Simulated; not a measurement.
# Rh: a changed input and its effect

System: Rh (P6/mmm, 3 atoms in the cell).
Method of the first run: DFT, PBE, PAW with the program's default frozen-core files, scalar-relativistic, no spin polarisation.

Its volume is 0.68 times that of the source entry. Text and figures count atoms from 1; the logs count them from 0 in places.

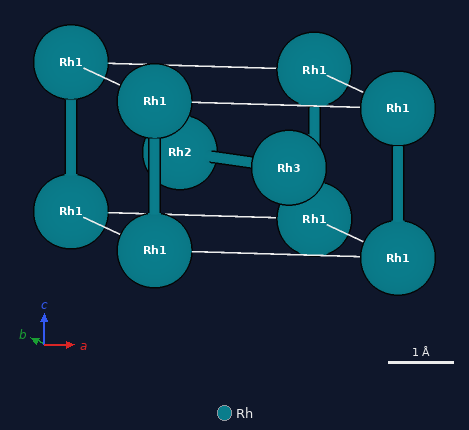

**Figure 1.** The input geometry (ball-and-stick view of the cell of the calculation, seen slightly off an axis; atoms are numbered from 1 in the order of the input).

**Input, the first run**
```yaml
crystal:
  lattice:
    - [3.8169431912, 0.0, 0.0]
    - [-1.9084715956, 3.3055697684, 0.0]
    - [0.0, 0.0, 2.337076578]
  atoms:
    - { symbol: Rh, position: [0.0, 0.0, 0.0] }
    - { symbol: Rh, position: [0.3333333333, 0.6666666667, 0.5] }
    - { symbol: Rh, position: [0.6666666667, 0.3333333333, 0.5] }
kpoints:
  mp_grid: { grid: [8, 8, 11] }
scf:
  occupations: { method: fermi_dirac, width: 0.08 }
hamiltonian:
  xc: pbe
  pseudopotentials: { kind: paw }
output:
  forces: true
  stress: true
relax:
  f_tol: 0.005
  max_steps: 30
  cell: { stress_tol: 0.23, fix: [volume] }
```

Launched with:
```bash
dft run input.yaml --threads 1 --pin off --max-ram 3072MiB --backend cpu --events-out ev --progress --plain --runs-dir out
```

Hardware: 1 thread of AMD EPYC (Zen 5), 16 GiB of memory available, shared host.

**Output, shortened to warnings, some set-up lines, iterations and results (the first run)**
```
Basis set: ecut = 420 eV, 583 PW (Γ), exchange–correlation on 54×54×32 points (8 copies of the dense FFT grid, shifted against one another)
Symmetry: 24 space group operations
k-points: 60 of 704
Initial density: superposition of atomic densities (neutral atoms: chi_scale 0, normalization atom), corrected by the library's trained network
[...]
SCF iter   1: F=—  HF=-19200.892958 eV  |F-HF|=—  |Δ(HF+E_count)|=         —  Δρ=1.39e-2  dr2=3.28e-2  ethr=1.77e-3  ⟨swp⟩=5.5  Hψ=7110  notcnv=0
SCF iter   2: F=—  HF=-19200.886703 eV  |F-HF|=—  |Δ(HF+E_count)|=   6.26e-3  Δρ=8.02e-3  dr2=1.59e-2  ethr=6.42e-5  ⟨swp⟩=1.1  Hψ=2346  notcnv=0
SCF iter   3: F=—  HF=-19200.882981 eV  |F-HF|=—  |Δ(HF+E_count)|=   3.72e-3  Δρ=9.09e-4  dr2=1.62e-4  ethr=3.12e-5  ⟨swp⟩=1.0  Hψ=1858  notcnv=0
SCF iter   4: F=—  HF=-19200.882935 eV  |F-HF|=—  |Δ(HF+E_count)|=   4.64e-5  Δρ=4.09e-4  dr2=2.72e-5  ethr=3.18e-7  ⟨swp⟩=2.9  Hψ=3826  notcnv=0
SCF iter   5: F=—  HF=-19200.882878 eV  |F-HF|=—  |Δ(HF+E_count)|=   5.70e-5  Δρ=4.19e-5  dr2=2.58e-7  ethr=5.34e-8  ⟨swp⟩=2.5  Hψ=3083  notcnv=0
[... 24 lines ...]
SCF iter   6: F=-19200.899516 eV  HF=-19200.899516 eV  |F-HF|=0.00e0  |Δ(HF+E_count)|=    0.00e0  Δρ=2.17e-8  dr2=4.08e-14  ethr=1.00e-12  ⟨swp⟩=1.0  Hψ=1860  notcnv=0
SCF iter   7: F=-19200.899516 eV  HF=-19200.899516 eV  |F-HF|=7.28e-12  |Δ(HF+E_count)|=    0.00e0  Δρ=8.23e-9  dr2=1.61e-14  ethr=1.00e-12  ⟨swp⟩=1.0  Hψ=1860  notcnv=0
SCF iter   8: F=-19200.899516 eV  HF=-19200.899516 eV  |F-HF|=3.64e-12  |Δ(HF+E_count)|=  3.64e-12  Δρ=2.40e-9  dr2=1.13e-15  ethr=1.00e-12  ⟨swp⟩=1.2  Hψ=3997  notcnv=0
SCF 4 converged in 8 iterations: F = -19200.899516 eV  dr2 = 1.13e-15
relax step   4: F+E_penalty+E_count = -19200.89951571 eV  Δ(F+E_penalty+E_count) = -6.583e-5 eV  max|allowed force component| = 6.014e-17 eV/Å  Δτ_max = 0.0000 Å  P = …
basis re-selected at this cell: Δ(F+E_penalty+E_count) = -6.583e-5 eV, ΔP = -0.003 GPa vs the last step (what re-selecting the basis moved, of the pressure what is left beyond the Pulay correction that the steps carried, after the strain that the cell walked since its last selection, with what the …
SCF converged after 8 iterations
Free energy (F): -19200.899516 eV
Harris-Foulkes:  -19200.899516 eV  (|F-HF|=3.64e-12)
Internal energy: -19200.830641 eV  (E = F + TS)
E sigma→0 (E₀):  -19200.865078 eV
Entropy (-TS):   -0.068875 eV (-22.958 meV/atom)
Fermi energy:    33.893435 eV
--- Per-component energies (eV) ---
  E_band       = 250.267482
  E_kinetic    = 1777.516189
  E_local      = -3479.925234  (includes V_loc(G=0)·N_el)
  E_nonlocal   = 1077.046775
  E_hartree    = 1279.000866
  E_xc         = -682.695389
  E_vxc        = -858.969060  (∫ρ·V_xc dr)
  E_paw        = -10768.286671  (= ΣΔE_a)
  E_vpaw       = -823.405671  (= ΣTr[D̂ρ^β])
  E_aug_tail   = 0.002753  (compensation charges beyond the density's cutoff)
  E_ewald      = -8403.489930
  E_smearing   = -0.068875  (= −TS)
  E_closure    = -0.000000  (closes the sum)
  Σ components = -19200.899516   (vs F -19200.899516, Δ=0.00e0)
--- Forces (eV/Å), atoms counted from 1 ---
  atom   1  Rh    -0.00000000    -0.00000000     0.00000000
  atom   2  Rh    -0.00000000    -0.00000000    -0.00000000
  atom   3  Rh     0.00000000     0.00000000     0.00000000
  max |Σ_I F_I| component: 4.63e-18 eV/Å
--- Stress (GPa, compression-positive) ---
      240.488472      -0.000000       0.000000
       -0.000000     240.488472       0.000000
        0.000000       0.000000     240.376279
  P = ⅓ Tr σ = 240.4511 GPa (2404.511 kbar)
--- Relaxed structure (3 steps of the walk, 3 accepted, 1 SCFs on fresh bases) ---
  F+E_penalty+E_count = -19200.89951571 eV   max|allowed force component| = 6.014e-17 eV/Å   (the final SCF, on the basis selected at the relaxed cell)
  cell:  # Å, volume = 29.4873 Å³
    - [3.835243047160537, -1.903565593770403e-33, 0.0]
    - [-1.9176215235802685, 3.321417908528665, 0.0]
    - [0.0, 0.0, 2.3148270725151834]
  atoms:
    - { symbol: Rh, position: [-4.723896427109627e-35, -6.878291655493108e-36, 0.0] }
    - { symbol: Rh, position: [0.33333333333333326, 0.6666666666666665, 0.5] }
[...]
```

The input of the second run differs as follows (lines with − go, lines with + come):
```diff
+  symmetry: { detect: false }
+  mixing: { algorithm: msr1, beta: 0.3, ndim: 16 }
-  xc: pbe
+  xc: rpbe
+  write_density: true
+  write_potential: true
+  elf: true
+  volumetric_format: npy
```

How does the second run compare with the first run?

The total energies belong to different methods, so their difference says nothing on which is more stable or more accurate. The pressure goes from 240.45 to 246.97 GPa. The functional changes from PBE to RPBE. Along LDA, PBEsol, PBE and RPBE the binding weakens and the preferred volume grows, so the same cell is under more pressure with the later ones. The SCF takes 25 iterations over all geometry steps against 26. The irreducible k-points go from 60 to 354. On the same kind of shared host the second run took about 12 times as long.

**Output, shortened to warnings, some set-up lines, iterations and results (the second run)**
```
Basis set: ecut = 420 eV, 583 PW (Γ), exchange–correlation on 54×54×32 points (8 copies of the dense FFT grid, shifted against one another)
Symmetry: 1 space group operations
k-points: 354 of 704 (time reversal used)
Initial density: superposition of atomic densities (neutral atoms: chi_scale 0, normalization atom), corrected by the library's trained network
[...]
SCF iter   1: F=—  HF=-19222.898321 eV  |F-HF|=—  |Δ(HF+E_count)|=         —  Δρ=1.46e-2  dr2=3.63e-2  ethr=1.77e-3  ⟨swp⟩=5.4  Hψ=41841  notcnv=0
SCF iter   2: F=—  HF=-19222.890830 eV  |F-HF|=—  |Δ(HF+E_count)|=   7.49e-3  Δρ=9.30e-3  dr2=6.80e-3  ethr=7.13e-5  ⟨swp⟩=1.1  Hψ=13860  notcnv=0
SCF iter   3: F=—  HF=-19222.886766 eV  |F-HF|=—  |Δ(HF+E_count)|=   4.06e-3  Δρ=6.34e-3  dr2=1.40e-2  ethr=1.33e-5  ⟨swp⟩=2.1  Hψ=15592  notcnv=0
SCF iter   4: F=—  HF=-19222.884186 eV  |F-HF|=—  |Δ(HF+E_count)|=   2.58e-3  Δρ=1.70e-3  dr2=4.15e-4  ethr=1.33e-5  ⟨swp⟩=2.3  Hψ=13527  notcnv=0
SCF iter   5: F=—  HF=-19222.884189 eV  |F-HF|=—  |Δ(HF+E_count)|=   2.94e-6  Δρ=5.02e-4  dr2=4.21e-5  ethr=8.14e-7  ⟨swp⟩=1.7  Hψ=13938  notcnv=0
[... 23 lines ...]
SCF iter   4: F=—  HF=-19222.907738 eV  |F-HF|=—  |Δ(HF+E_count)|=   7.08e-8  Δρ=1.16e-5  dr2=1.08e-8  ethr=3.78e-10  ⟨swp⟩=2.1  Hψ=16413  notcnv=0
SCF iter   5: F=—  HF=-19222.907738 eV  |F-HF|=—  |Δ(HF+E_count)|=   2.83e-8  Δρ=1.00e-5  dr2=4.11e-8  ethr=2.12e-11  ⟨swp⟩=2.1  Hψ=16408  notcnv=0
SCF iter   6: F=-19222.907738 eV  HF=-19222.907738 eV  |F-HF|=1.09e-11  |Δ(HF+E_count)|=  9.75e-10  Δρ=1.02e-6  dr2=1.04e-10  ethr=1.24e-12  ⟨swp⟩=6.0  Hψ=62714  notcnv=0
SCF 4 converged in 6 iterations: F = -19222.907738 eV  dr2 = 1.04e-10
relax step   4: F+E_penalty+E_count = -19222.90773820 eV  Δ(F+E_penalty+E_count) = -6.304e-5 eV  max|allowed force component| = 1.849e-3 eV/Å  Δτ_max = 0.0000 Å  P = +246.965 …
basis re-selected at this cell: Δ(F+E_penalty+E_count) = -6.304e-5 eV, ΔP = -0.004 GPa vs the last step (what re-selecting the basis moved, of the pressure what is left beyond the Pulay correction that the steps carried, after the strain that the cell walked since its last selection, with what the …
WARN: the relaxation ended near the 24 symmetry operations of its rattled start. A stable structure does so, and so can a saddle point along a move or strain that wasn't checked. `relax.random_displacement` or `relax.escape_saddle: true` tries the moves, and a distorted `crystal.lattice` a strain
SCF converged after 6 iterations
Free energy (F): -19222.907738 eV
Harris-Foulkes:  -19222.907738 eV  (|F-HF|=1.09e-11)
Internal energy: -19222.838674 eV  (E = F + TS)
E sigma→0 (E₀):  -19222.873206 eV
Entropy (-TS):   -0.069064 eV (-23.021 meV/atom)
Fermi energy:    33.961850 eV
--- Per-component energies (eV) ---
  E_band       = 253.903471
  E_kinetic    = 1777.426757
  E_local      = -3477.313404  (includes V_loc(G=0)·N_el)
  E_nonlocal   = 1074.050963
  E_hartree    = 1279.948796
  E_xc         = -683.041832
  E_vxc        = -858.788387  (∫ρ·V_xc dr)
  E_paw        = -10790.100092  (= ΣΔE_a)
  E_vpaw       = -821.373062  (= ΣTr[D̂ρ^β])
  E_aug_tail   = 0.002847  (compensation charges beyond the density's cutoff)
  E_ewald      = -8403.500376
  E_core_change = -0.312333  (= ΣΔE_core)
  E_smearing   = -0.069064  (= −TS)
  E_closure    = 0.000000  (closes the sum)
  Σ components = -19222.907738   (vs F -19222.907738, Δ=0.00e0)
--- Forces (eV/Å), atoms counted from 1 ---
  atom   1  Rh    -0.00010260     0.00047914     0.00184856
  atom   2  Rh    -0.00159795     0.00010489    -0.00148523
  atom   3  Rh     0.00170052    -0.00058382    -0.00036446
  max |Σ_I F_I| component: 1.13e-6 eV/Å
--- Stress (GPa, compression-positive) ---
      246.949181       0.046195      -0.000264
        0.046195     246.958033       0.001819
       -0.000264       0.001819     246.987859
  P = ⅓ Tr σ = 246.9650 GPa (2469.650 kbar)
--- Relaxed structure (3 steps of the walk, 3 accepted, 1 SCFs on fresh bases) ---
  F+E_penalty+E_count = -19222.90773820 eV   max|allowed force component| = 1.849e-3 eV/Å   (the final SCF, on the basis selected at the relaxed cell)
  cell:  # Å, volume = 29.4873 Å³
[...]
```

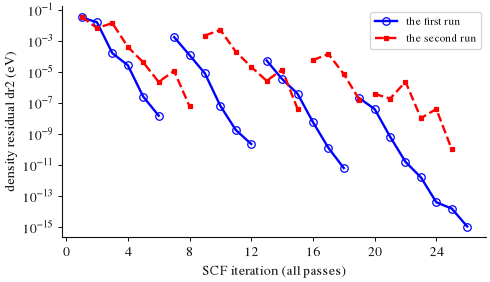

**Figure 2.** Convergence of the two runs: density residual dr2 against the SCF iteration. A break in a curve parts two SCF passes. The first run takes 26 iterations in all, and the second run takes 25.

**The two runs side by side**

| quantity | the first run | the second run |
| --- | --- | --- |
| outcome | converged | converged |
| free energy per atom (eV) | −6400.2998 | −6407.6359 |
| energy per atom, smearing taken to zero (eV) | −6400.2884 | −6407.6244 |
| pressure (GPa) | 240.45 | 246.97 |
| largest force (eV/Å) | 0.000 | 0.002 |
| SCF iterations | 26 | 25 |
| irreducible k-points | 60 | 354 |
| wall time (shared host) | 3 s | 35 s |

For the first run: The cell is under a pressure of 240 GPa at this level, so it is not at its volume of zero pressure. For the second run: The cell is under a pressure of 247 GPa at this level, so it is not at its volume of zero pressure.
